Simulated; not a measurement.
Consider NiP.

The calculation's input:

```
crystal:
  lattice:
    - [0.0, 2.5315874938, 2.5315874938]
    - [2.5315874938, 0.0, 2.5315874938]
    - [2.5315874938, 2.5315874938, 0.0]
  atoms:
    - { symbol: Ni, position: [0.0, 0.0, 0.0], spin: 0.05 }
    - { symbol: P, position: [0.25, 0.25, 0.25] }
basis:
  ecutwfc: 500
  ecutrho_ratio: 4
kpoints:
  mp_grid: { grid: [12, 12, 12] }
hamiltonian:
  xc: r2scan
scf:
  occupations: { method: gaussian, width: 0.05 }
output:
  forces: true
  stress: true
  eigenvalues: true
  populations: true
  write_density: true
  write_potential: true
  elf: true
  volumetric_format: npy
magnetization:
  spin_polarized: true
```

Run with:

```sh
dft run input.yaml --threads 2 --pin off --max-ram 2662MiB --backend cpu --events-out ev --progress --plain --runs-dir out
```

Below, planes, directions and counts refer to the conventional cell (a = 5.06 Å, b = 5.06 Å, c = 5.06 Å, α = 90.00°, β = 90.00°, γ = 90.00°).

Space group F-43m; started from the zincblende prototype, which need not be the ambient phase; changed on purpose from its base cell (volume × 1.040); computed pressure about −5 GPa in this cell; the program warned that a starting moment wasn't kept; spin-polarised, but the moments vanished.

The calculation used an electronic-structure code, DFT r2SCAN, scalar-relativistic, plane waves, PAW.

> What can the converged valence pseudo-density and electron localisation function tell about the bonding?

Ni–P (2.19 Å): ρ at the midpoint is about 0.67 e/Å³; the ELF peaks at about 0.85 in the valence shell of P, 0.8 Å from its nucleus, and is about 0.55 at the midpoint.

> Metal or insulator at this level of theory?

It has no gap at the Fermi level at this level of theory.

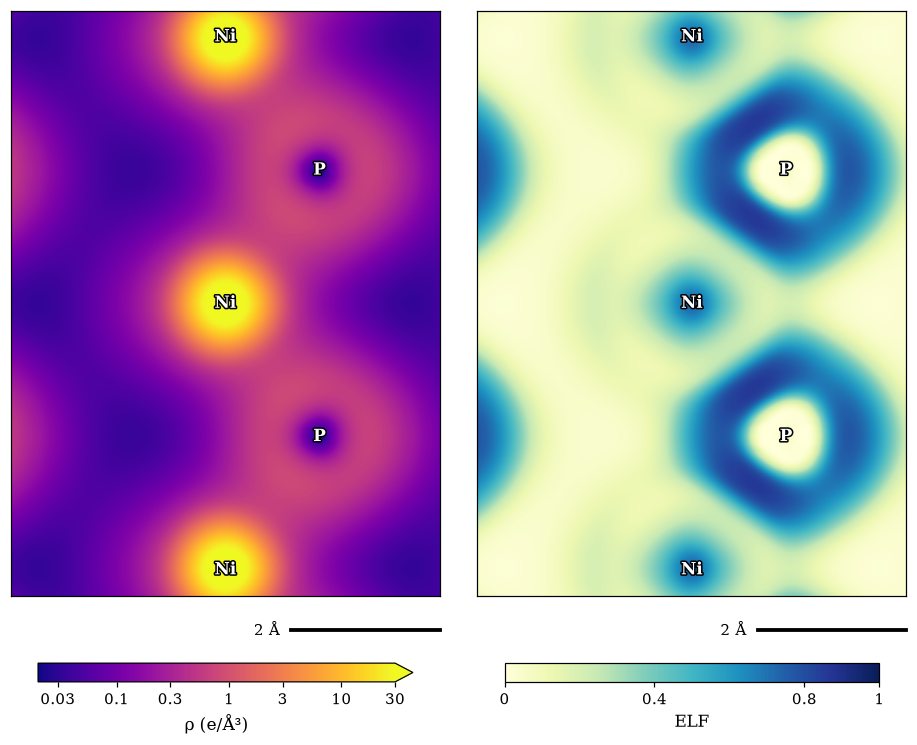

Computed valence pseudo-density and electron localisation function on the (101) plane of the conventional cell, in this order. 

Core electrons are frozen (PAW), and the valence fields are smoothed inside the atomic spheres.

The r2SCAN single point behind this (2 atoms in its input) took 24 s (wall time) on 2 threads of Arm Neoverse V2, with a peak memory of 0.47 GiB. The host was shared with other jobs. The program was a development build.
